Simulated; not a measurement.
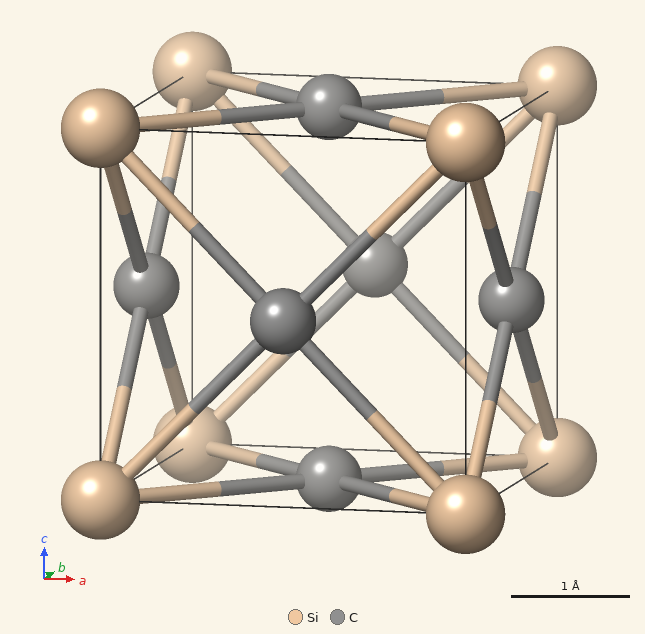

Crystal structure, ball-and-stick style, seen slightly off an axis. The frame is the conventional unit cell; atoms at its boundary are shown with their periodic copies. Cell: a = 3.20 Å, b = 3.20 Å, c = 3.20 Å, α = 90.00°, β = 90.00°, γ = 90.00°.

It derives from a structure type filled with these elements by a generator (whether the compound takes this form wasn't checked). Earlier steps of the study may have refined or changed the cell and positions. It was run through an electronic-structure code as a DFT input.

### Describe the arrangement of the atoms.

Composition: SiC3. Space group Pm-3m (No. 221), lattice primitive cubic. The structure is of the kind named Cu₃Au (L1₂) type. Cell content: 1 Si, 3 C, that is 1 formula unit. Each Si is bonded to twelve C in a cuboctahedral arrangement at about 2.3 Å. Each C is bonded to four Si in a square planar arrangement at about 2.3 Å. The bonds build a three-dimensional framework.

The calculation used an electronic-structure code, DFT PBE, scalar-relativistic, plane waves, PAW, with E_cut = 420 eV, k-points on a 14×14×14 grid, Gaussian smearing of 0.1 eV, no spin polarisation.

### Does it come out as a metal, or with a gap?

No gap: in this calculation bands cross the Fermi level.

### What charge does Bader's analysis assign to each element?

Si +1.88 e; C -0.63 e.

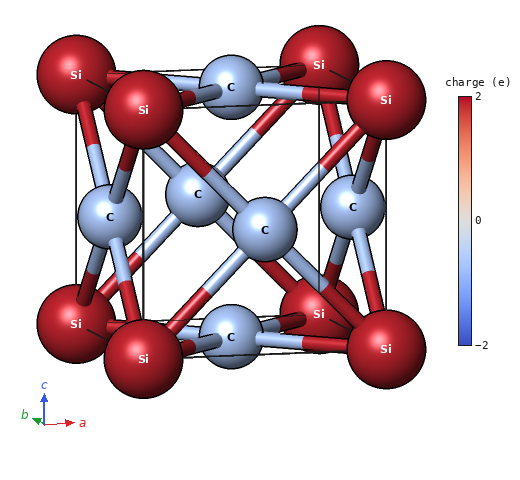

The atoms coloured by those charges. The run's cell of 4 atoms is drawn.

### Is the structure relaxed at this level of theory?

Yes. All forces vanish to within 0.01 eV/Å. The pressure is 0.0 GPa, close to zero.

Timing: the PBE single point behind this (4 atoms in its input) needed 26 s on one thread of Arm Neoverse V1, with a peak memory of 0.33 GiB. Command: `dft run input.yaml --threads 1 --pin off --max-ram 2048MiB --backend cpu --events-out ev --progress --plain --runs-dir out`. The host was shared with other jobs. The program was a development build.
